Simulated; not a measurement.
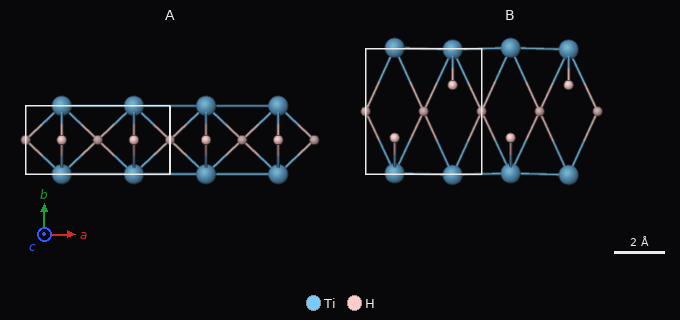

Two geometries of a crystal of TiH2 (a generated structure, set up in Pma2) (coarse preliminary run), drawn at one scale. One is the start of a relaxation, the other its converged end. Style: ball-and-stick. Shown: the cell of the calculation, repeated 2 × 1 × 1 with one cell outlined, along the c axis.

Computed with DFT PBE, scalar-relativistic, plane waves, PAW. Settings: plane-wave cutoff 420 eV; k-point mesh 4 × 4 × 6; occupations gaussian; smearing width 0.1 eV; no spin polarisation; cell and atoms relaxed; force threshold 0.04 eV/Å; at most 70 steps.

Question: Which geometry has the lower energy?

Answer: Structure A is the relaxed one. The largest moves relative to the cell, 0.59 Å, are those of H atoms. By element the largest moves are H 0.59 Å, Ti 0.17 Å. Cell: a 4.672 → 5.814 Å (+24.4 %), b 5.052 → 2.751 Å (−45.6 %), c 2.544 → 2.897 Å (+13.9 %). Volume −22.8 %. Among the contacts that change: Ti–Ti 5.052 → 2.751 Å, H–Ti 3.936 → 1.998 Å, H–Ti 3.760 → 1.998 Å, H–Ti 2.819 → 2.001 Å. Among the angles between lasting bonds that change: Ti–Ti–H 125.1° → 136.5°, H–Ti–H 82.2° → 93.0°, Ti–H–Ti 82.2° → 93.0°. The space group (tolerance 0.01 Å) goes from Pma2 (No. 28) to P4/mmm (No. 123). Over 16 accepted moves (18 points after the start) the energy falls by 1064 meV per atom. The largest force component goes from 1.3 to 0.0007 eV/Å. The pressure goes from −0.03 to 0.12 GPa. At 2 points the geometry stayed and the basis and grid were re-selected for the new cell (energy shift of 13.9 meV per atom at most each time).

Limits of the set-up: the k-point mesh may be coarse for a cell with partly filled bands.

Run time: the PBE cell relaxation behind this (6 atoms in its input) took 81 s of wall time on one thread of Arm Neoverse V2, with a peak memory of 0.35 GiB. The command was `dft run input.yaml --threads 1 --pin off --max-ram 2560MiB --backend cpu --events-out ev --progress --plain --runs-dir out`. The host was shared, and the program was a development build.
